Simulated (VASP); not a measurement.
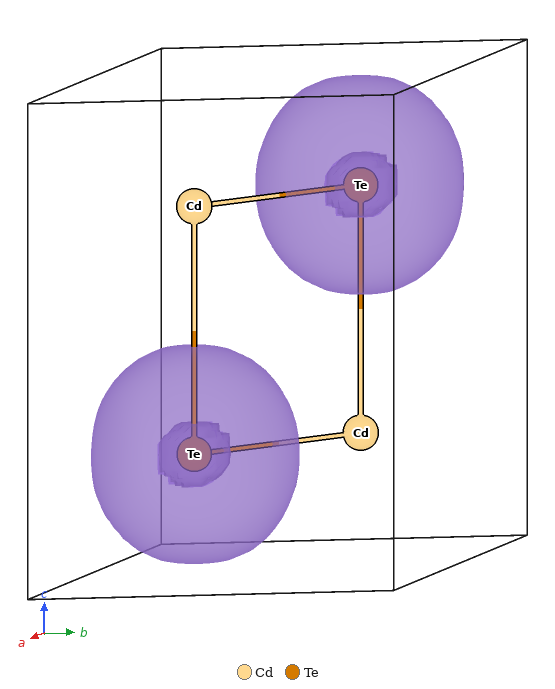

Figure 1: CdTe. Isosurface of the electron localisation function at 0.7 (purple), seen slightly off an axis. Core shells and regions of very low density are left out. Sticks mark near contacts.

Space group P6₃/mmc; a generated structure, not necessarily the stable one.

These are results of Kohn-Sham DFT of a periodic cell, PBE, VASP PAW PBE potentials, recommended in VASP 6.6.1, not measurements.

In a PAW calculation such maps are meaningful between the atoms, not at the nuclei.

Question: Where are the electrons localised?

Answer: The surface consists of two regions wrapped around Te (the valence shell of each), counted in one cell of 4 atoms. Any copies at cell faces, edges or corners count once. Along the contacts the grid gives the following. Cd–Te (2.82 Å): the ELF is about 0.55 at the midpoint and 0.20 at its lowest between the atoms.

The PBE single point behind this (4 atoms in its input) took 1.7 min (wall time) on one MPI rank of Intel Xeon Platinum 8375C (Ice Lake). Command: `mpirun -np 1 vasp_std > vasp.out`. The host was shared, so the time is rough.
